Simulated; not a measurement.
Single-point calculation, with input and output: AlAs

- system: AlAs (4 atoms in the cell)
- method: DFT PBE, scalar-relativistic, plane waves, PAW, no spin polarisation

The structure was built on a prototype by a generator; it need not be a known phase. Figures and captions count atoms from 1; the log counts them from 0 in places.

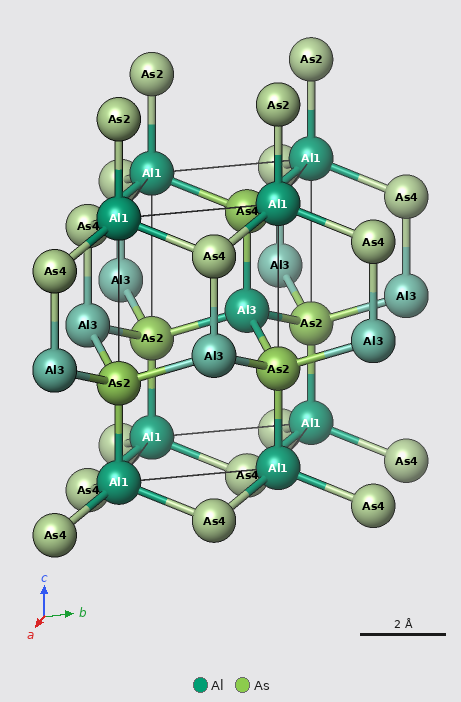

*The input geometry (ball-and-stick view of the cell of the calculation, seen slightly off an axis; neighbours outside the cell are drawn fainter; atoms are numbered from 1 in the order of the input).*

Input file:
```yaml
crystal:
  lattice:
    - [4.00279, 0.0, 0.0]
    - [-2.001395, 3.466518, 0.0]
    - [0.0, 0.0, 6.536529]
  atoms:
    - { symbol: Al, position: [0.0, 0.0, 0.0] }
    - { symbol: As, position: [0.0, 0.0, 0.375] }
    - { symbol: Al, position: [0.33333333, 0.66666667, 0.5] }
    - { symbol: As, position: [0.33333333, 0.66666667, 0.875] }
basis:
  ecutwfc: 420
kpoints:
  mp_grid: { grid: [6, 6, 4] }
hamiltonian:
  xc: pbe
scf:
  occupations: { method: gaussian, width: 0.1 }
output:
  forces: true
  stress: true
  eigenvalues: true
```

Machine: 1 thread of Arm Neoverse N1, 16 GiB of memory available, shared host.

Launched with:
```bash
dft run input.yaml --threads 1 --pin off --max-ram 2560MiB --backend cpu --events-out ev --progress --plain --runs-dir out
```

What the program printed:
```
Engine: dft, aarch64-unknown-linux-gnu
Pseudopotentials: kind: paw
Pseudopotential: Al, paw, valence charge 3, recommended cutoff 420 eV (normal), Al.paw
Pseudopotential: As, paw, valence charge 15, recommended cutoff 420 eV (normal), As.paw
Functional definition: PBE
  parameter kappa = 0.804
  parameter beta = 0.06672455060314922
  exchange = pbe_x(kappa = kappa, mu = beta*pi^2/3)
  correlation = pbe_c(beta = beta)
Crystal: 4 atoms, lattice volume = 90.699 Å³
Basis set: ecut = 420 eV, 1785 PW (Γ), exchange–correlation on 54×54×90 points (8 copies of the dense FFT grid, shifted against one another)
Bands: 22, of which v1, the nominal top of the filled ones, is band 18 counted from 1 (17 counted from 0)
Symmetry: 12 space group operations
Space group: P63mc (ITA 186), of the structure as read, at distance tolerance 4.5e-5 Å
k-points: 21 of 144 (time reversal used)
Non-local potential: Al, projectors of the file, l = 0: 2, l = 1: 2, l = 2: 1
Non-local potential: As, projectors of the file, l = 0: 2, l = 1: 2, l = 2: 3, l = 3: 1
PAW form: soft (Blöchl's): semilocal exchange-correlation on the pseudo side does not see the compensation charge
PAW one-centre angular grid: Al, 110 points (default); XC on 64 Gauss nodes
PAW one-centre angular grid: As, 590 points (default); XC on 64 Gauss nodes
Initial density: superposition of atomic densities (neutral atoms: chi_scale 0, normalization atom), corrected by the library's trained network
Initial wavefunctions: pseudopotential atomic-orbital guess
Functional: x = pbe(κ = 0.804, μ = 0.2195149727645171), c = pbe(β = 0.06672455060314922)
SCF iter   1: F=—  HF=-10789.171880 eV  |F-HF|=—  |Δ(HF+E_count)|=         —  Δρ=1.20e-3  dr2=2.30e-3  ethr=1.77e-3  ⟨swp⟩=5.5  Hψ=2115  notcnv=0
preconditioner: auto → Resta (q_TF=auto, 2.339 Å⁻¹)  ε∞=4.4  [insulator: Δε(μ)=1.713 eV  Ē_g=8.410 eV  σ=0.100 eV  W_gap=1.00  n_scr=22 (ndim 8)  ℏωp=15.6 eV  f_vac=0.018  D(μ)=0.00/eV (n_scr^D=0)  ε∞_Penn≈4.4]
SCF iter   2: F=—  HF=-10789.171057 eV  |F-HF|=—  |Δ(HF+E_count)|=   8.23e-4  Δρ=6.41e-4  dr2=6.56e-4  ethr=6.38e-6  ⟨swp⟩=1.4  Hψ=669  notcnv=0
SCF iter   3: F=—  HF=-10789.171088 eV  |F-HF|=—  |Δ(HF+E_count)|=   3.08e-5  Δρ=1.46e-4  dr2=2.36e-5  ethr=1.82e-6  ⟨swp⟩=2.8  Hψ=800  notcnv=0
SCF iter   4: F=—  HF=-10789.171005 eV  |F-HF|=—  |Δ(HF+E_count)|=   8.29e-5  Δρ=7.42e-5  dr2=8.78e-6  ethr=6.56e-8  ⟨swp⟩=2.0  Hψ=840  notcnv=0
SCF iter   5: F=—  HF=-10789.171009 eV  |F-HF|=—  |Δ(HF+E_count)|=   3.94e-6  Δρ=3.15e-5  dr2=1.66e-6  ethr=2.44e-8  ⟨swp⟩=2.3  Hψ=607  notcnv=0
SCF iter   6: F=-10789.171010 eV  HF=-10789.171010 eV  |F-HF|=7.27e-8  |Δ(HF+E_count)|=   9.42e-7  Δρ=6.56e-6  dr2=5.68e-8  ethr=2.78e-10  ⟨swp⟩=3.0  Hψ=1850  notcnv=0
SCF 1 converged in 6 iterations: F = -10789.171010 eV  dr2 = 5.68e-8
  greatest PAW one-centre occupation: 0.999 electrons in one spin orbital (limit 2), on the As atom at site 1 (counted from 0), in its partial waves of l = 2
```

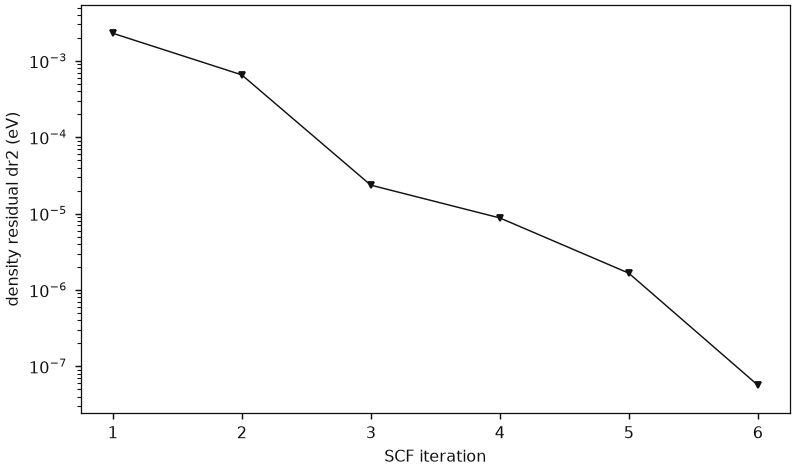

*Convergence of the self-consistent field: density residual dr2 against the SCF iteration.*

The residual falls at every step.

```
SCF converged after 6 iterations
Free energy (F): -10789.171010 eV
Harris-Foulkes:  -10789.171010 eV  (|F-HF|=7.27e-8)
Internal energy: -10789.171010 eV  (E = F + TS)
E sigma→0 (E₀):  -10789.171010 eV
Fermi energy:    7.325056 eV
--- Per-component energies (eV) ---
  E_band       = -532.369506
  E_kinetic    = 253.730770
  E_local      = -4231.187333  (includes V_loc(G=0)·N_el)
  E_nonlocal   = -1319.910457
  E_hartree    = 2263.407332
  E_xc         = -238.264094
  E_vxc        = -216.973850  (∫ρ·V_xc dr)
  E_paw        = -4606.151945  (= ΣΔE_a)
  E_vpaw       = 455.148349  (= ΣTr[D̂ρ^β])
  E_aug_tail   = 0.000012  (compensation charges beyond the density's cutoff)
  E_ewald      = -2910.795295
  E_smearing   = -0.000000  (= −TS)
  E_closure    = 0.000000  (closes the sum)
  Σ components = -10789.171010   (vs F -10789.171010, Δ=0.00e0)
--- Forces (eV/Å), atoms counted from 1 ---
  atom   1  Al     0.00000000     0.00000000    -0.02956142
  atom   2  As    -0.00000000     0.00000000     0.02955121
  atom   3  Al     0.00000000    -0.00000000    -0.02956142
  atom   4  As     0.00000000    -0.00000000     0.02955121
  max |Σ_I F_I| component: 2.04e-5 eV/Å
--- Stress (GPa, compression-positive) ---
        2.319488       0.000000      -0.000000
       -0.000000       2.319488       0.000000
       -0.000000       0.000000       3.124792
  P = ⅓ Tr σ = 2.5879 GPa (25.879 kbar)
--- Band table (eV; the first three rows and the last of 21) ---
  k-point 0: bands = ["-27.9928", "-27.9925", "-27.9900", "-27.9900", "-27.9895", "-27.9895", "-27.9803", "-27.9803", "-27.9796", "-27.9796", "-5.5044", "-4.0658", "0.8031", "5.4658", "5.4658", "6.3698", "6.4609", "6.4609", "8.2181", "8.5546", "10.4361", "10.4361"]
  k-point 1: bands = ["-27.9927", "-27.9925", "-27.9899", "-27.9899", "-27.9895", "-27.9895", "-27.9802", "-27.9802", "-27.9797", "-27.9797", "-5.3496", "-4.3636", "1.4404", "4.9430", "5.5867", "5.5867", "6.2834", "6.2834", "8.4290", "9.4499", "10.5757", "10.5757"]
  k-point 2: bands = ["-27.9926", "-27.9926", "-27.9897", "-27.9897", "-27.9897", "-27.9897", "-27.9799", "-27.9799", "-27.9799", "-27.9799", "-4.9199", "-4.9199", "2.9882", "2.9882", "5.9078", "5.9078", "5.9078", "5.9078", "9.0097", "9.0097", "11.0192", "11.0192"]
  k-point 20: bands = ["-27.9919", "-27.9919", "-27.9895", "-27.9895", "-27.9893", "-27.9893", "-27.9797", "-27.9797", "-27.9797", "-27.9797", "-3.6534", "-3.6534", "1.0784", "1.0784", "3.0256", "3.0256", "5.1740", "5.1740", "9.2200", "9.2200", "11.1145", "11.1145"]
```

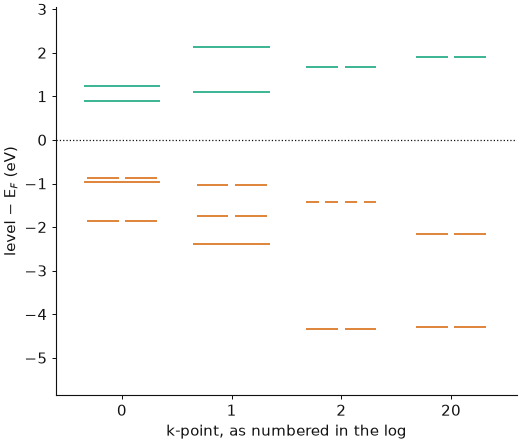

*Kohn–Sham levels near the Fermi level (dotted) at the few k-points that the log prints; levels within 0.02 eV of each other stand side by side.*

Among these points the highest filled and lowest empty levels are 1.76 eV apart; the gap on the full mesh, 1.73 eV, has an edge at a point that isn't printed.

Summary:

- outcome: converged
- space group (tolerance 0.01 Å): P6₃mc (186)
- electrons treated: 36
- free energy: −10789.1710 eV
- Fermi energy: 7.325 eV
- gap on the k-point mesh: 1.73 eV
- pressure: 2.59 GPa
- largest force (length of the vector): 0.030 eV/Å
- wall time: 6.1 s
- peak memory: 0.3 GiB
